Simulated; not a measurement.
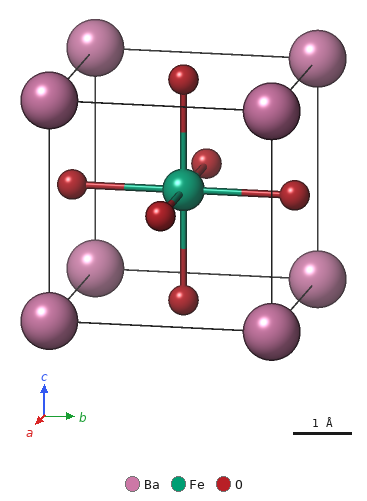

Phonons of crystalline BaFeO$_{3}$ (a generated structure), at the zone centre. The picture is a ball-and-stick view of the cell of the calculation, seen slightly off an axis. Only the shorter bonds are drawn.

The calculation used an electronic-structure code, DFT PBE, scalar-relativistic, plane waves, PAW. Set-up: plane-wave cutoff 420 eV; k-point mesh 10 × 10 × 10; occupations gaussian; smearing width 0.2 eV; collinear spin.

The frequencies depend somewhat on the k-mesh and the smearing.

Which optical modes does it have, at what frequencies, and is it stable there?

The calculation's cell holds 5 atoms, so there are 12 optical modes, in 4 levels. The optical modes span 3T₁u + T₂u. No level is unstable.

```
level  symmetry  frequency (cm⁻¹)         activity
    1       T₁u               108  infrared-active
    2       T₁u               176  infrared-active
    3       T₂u               302           silent
    4       T₁u               424  infrared-active
```

In this calculation the crystal has no gap, so free carriers would screen its infrared response.

The modes drawn as arrows (one member of each degenerate set):

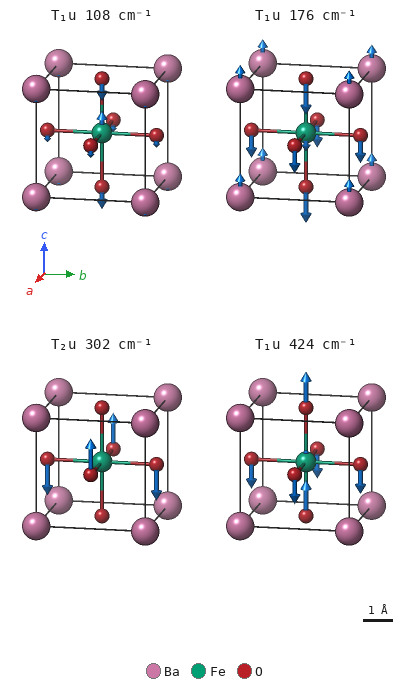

Timing: the PBE phonon run behind this took 29 min of wall time on one thread of Intel Xeon 6975P-C (Granite Rapids), with a peak memory of 1.9 GiB. The command was `dft run input.yaml --threads 1 --pin off --max-ram 2560MiB --backend cpu --events-out ev --progress --plain --runs-dir out`. The host was shared, and the program was a development build.
